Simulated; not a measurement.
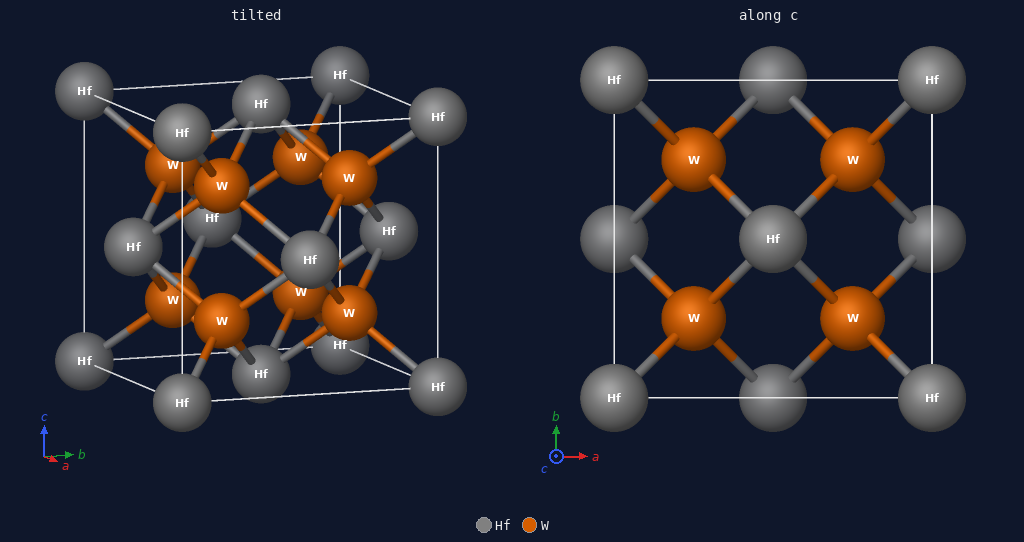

Figure: ball-and-stick view slightly off an axis and along the c axis. Thin lines show the conventional unit cell, with boundary atoms drawn in all their periodic places. Cell: a = 6.30 Å, b = 6.30 Å, c = 6.30 Å, α = 90.00°, β = 90.00°, γ = 90.00°.

Its origin is a structure type filled with these elements by a generator (whether the compound takes this form wasn't checked). Earlier steps of the study may have refined or changed the cell and positions. It was the input of a calculation with the program.

> State composition, symmetry and coordination.

Formula: HfW$_{2}$. It is face-centred cubic, space group Fm-3m (No. 225). Prototype: fluorite (CaF₂ type). Counting shared atoms by their share gives 4 Hf, 8 W, or 12 atoms. Each Hf atom is coordinated by eight W in a cubic arrangement at about 2.7 Å. Around each W lie four Hf in a tetrahedral arrangement at about 2.7 Å. Some metal-metal contacts may not be counted. The bonds build a three-dimensional framework.

Results below were computed with an electronic-structure code, DFT PBE, scalar-relativistic, plane waves, PAW; the settings were plane-wave cutoff 420 eV, k-points about 0.14 Å⁻¹ apart, Gaussian smearing of 0.1 eV, no spin polarisation.

> What is the band gap, if any?

No gap: in this calculation bands cross the Fermi level.

> What does a Bader analysis give?

Hf +0.55 e; W -0.27 e.

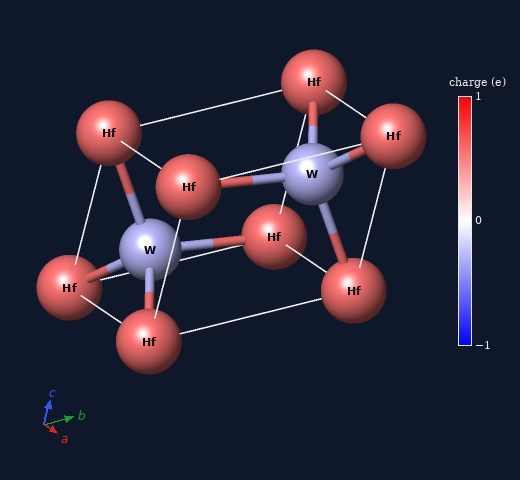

The atoms coloured by those charges. The run's cell of 3 atoms is drawn, so axes and origin can differ from the first picture.

> Can this geometry be taken as optimised?

Yes. All forces vanish to within 0.01 eV/Å. The pressure is 0.0 GPa, close to zero.

Time and hardware: the PBE single point behind this (3 atoms in its input) took 39 s (wall time) on one thread of Arm Neoverse V1, with a peak memory of 0.43 GiB. Launch command: `dft run input.yaml --threads 1 --pin off --max-ram 2048MiB --backend cpu --events-out ev --progress --plain --runs-dir out`. The host was shared with other jobs. The program was a development build.
